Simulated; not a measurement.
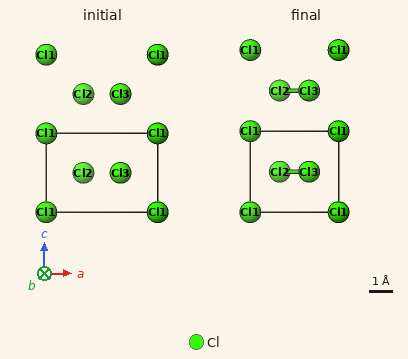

The structure of crystalline Cl (built on the omega_191 type) (coarse preliminary run) before (left) and after (right) a relaxation, at one scale.

The picture is a ball-and-stick view of the cell of the calculation, repeated 1 × 1 × 2 with one cell outlined, seen along the b axis.

Case: omega type (P6/mmm, No. 191).

Computed with an electronic-structure code, DFT r2SCAN, scalar-relativistic, plane waves, PAW. Set-up: plane-wave cutoff 500 eV; k-point mesh 6 × 6 × 6; occupations gaussian; smearing width 0.1 eV; no spin polarisation; cell and atoms relaxed; force threshold 0.04 eV/Å; at most 70 steps.

**What changed between the two?**

The run was cut off at its time limit before it had confirmed the relaxation, so the last structure need not be the relaxed one. No atom moves by more than 0.005 Å relative to the cell. Cell: a = b 5.716 → 4.532 Å (−20.7 %), c 3.504 → 3.606 Å (+2.9 %). Volume −35.3 %. Near-neighbour distances that change, for instance: Cl2–Cl3 3.300 → 2.617 Å. The space group stays P6/mmm (No. 191). The energy falls by 1.229 eV per cell of the calculation in 7 geometry steps. All forces vanish by symmetry, so only the cell relaxes. The pressure goes from −5.01 to 0.87 GPa. The run took about 110 core-seconds on a shared host.
